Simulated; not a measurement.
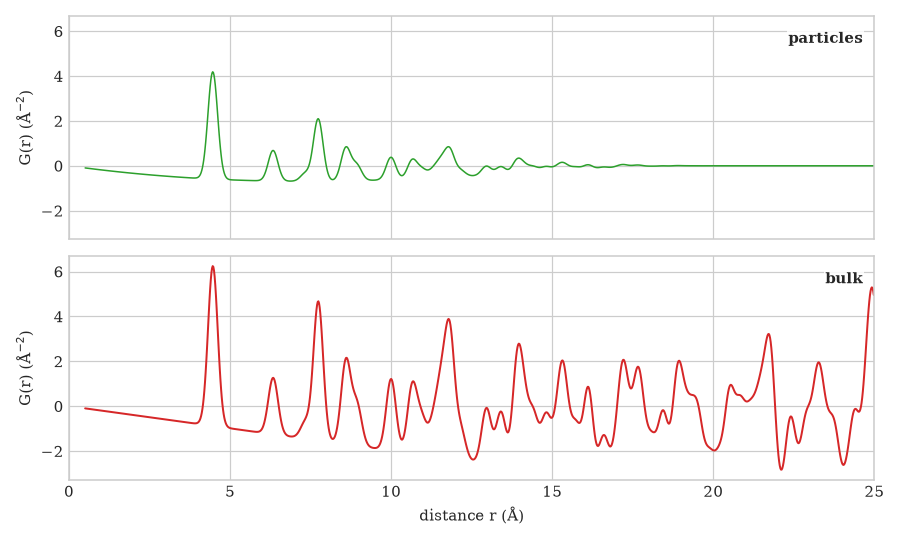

The curve is a calculated X-ray PDF: distances of the static structure, each pair weighted by the product of the atomic numbers (X-ray weights at Q = 0), broadened by Gaussians with σ = 0.15 Å, for spherical particles of Ba with the bulk structure: the bulk G(r) is multiplied by the envelope of a sphere of diameter D, 1 − 3r/2D + r³/2D³, with no surface relaxation. The number density is 0.0158 atoms per Å³. It is based on the geometry relaxed with DFT PBE, scalar-relativistic, plane waves, PAW; the starting structure was generated, so it need not be a known form of this composition.

**How large are the particles?**

About 20 Å (2.0 nm): the signal is half of the bulk amplitude at r ≈ 6.9 Å and vanishes at r = D, fading from view somewhat earlier.

**Roughly how many atoms does one particle hold?**

About 66 (number density 0.0158 Å⁻³ times πD³/6).

The PBE cell relaxation behind this (2 atoms in its input) took 13 s of wall time on 2 threads (processor not recorded). The program was a development build.
